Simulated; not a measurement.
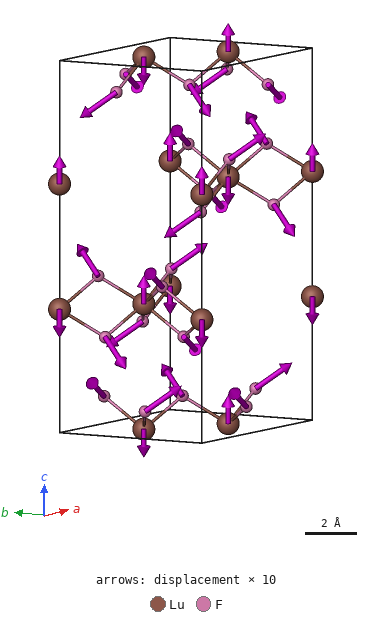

This is a relaxation of crystalline LuF₃ (built on the BiI3-148 type type). The starting structure is drawn; purple arrows show the displacements (the part carried along by the change of the cell is left out), 10 times their true length.

A ball-and-stick model of the conventional cell (3 times the calculation's cell), seen from a free direction. Lengths and directions refer to the drawn axes.

Method: DFT, r2SCAN+rVV10, plane waves, PAW.

The input:
```yaml
crystal:
  lattice:
    - [2.9877964327, 1.7250050747, 5.0958947354]
    - [-2.9877964327, 1.7250050747, 5.0958947354]
    - [0.0, -3.4500101494, 5.0958947354]
  atoms:
    - { symbol: Lu, position: [0.6684074548, 0.6684074548, 0.6684074548] }
    - { symbol: Lu, position: [0.3315925452, 0.3315925452, 0.3315925452] }
    - { symbol: F, position: [0.9239993717, 0.3285770252, 0.5274405894] }
    - { symbol: F, position: [0.3285770252, 0.5274405894, 0.9239993717] }
    - { symbol: F, position: [0.4725594106, 0.0760006283, 0.6714229748] }
    - { symbol: F, position: [0.6714229748, 0.4725594106, 0.0760006283] }
    - { symbol: F, position: [0.0760006283, 0.6714229748, 0.4725594106] }
    - { symbol: F, position: [0.5274405894, 0.9239993717, 0.3285770252] }
kpoints:
  mp_grid: { grid: [6, 6, 6] }
hamiltonian:
  xc: r2scan
  dispersion: rvv10
scf:
  occupations: { method: fermi_dirac, width: 0.03 }
relax:
  f_tol: 0.01
  cell: {}
  max_steps: 120
```

Launched with:
```bash
dft run input.yaml --threads 4 --pin off --max-ram 4608MiB --backend cpu --events-out ev --progress --plain --runs-dir out
```

Question: What did the optimiser do to the structure, and how much energy did it gain?

Answer: The largest moves relative to the cell, 0.18 Å, are those of F3, F4, F5, F6, F7 and F8. F3 goes along [−3 −1 1]. Largest moves by element: F 0.18 Å, Lu 0.12 Å. Cell: a = b 5.976 → 5.924 Å (−0.9 %), c 15.288 → 13.016 Å (−14.9 %). Volume −16.3 %. Near-neighbour distances that change, for instance: Lu1–Lu2 3.450 → 3.432 Å, Lu1–F3 2.144 → 2.158 Å, Lu1–F5 2.139 → 2.130 Å. Among the angles between lasting bonds that change: F3–Lu2–F5 99.9° → 91.8°, F3–Lu2–F4 96.2° → 102.8°, F3–Lu2–F6 161.2° → 165.4°. The space group stays R-3 (No. 148). Over 9 accepted moves (11 points after the start) the energy falls by 13.9 meV per atom. Largest force component: 0.053 eV/Å at the start, 0.0015 eV/Å at the end. Pressure: −0.27 GPa at the start and 0.00 GPa at the end. The SCF was repeated twice at an unchanged geometry on a basis and grid sized afresh for the cell, which shifted the energy by 2.6 meV per atom at most. Cost: 3.1 min on 4 threads of Arm Neoverse V1 (shared host), peak memory 1.4 GiB.
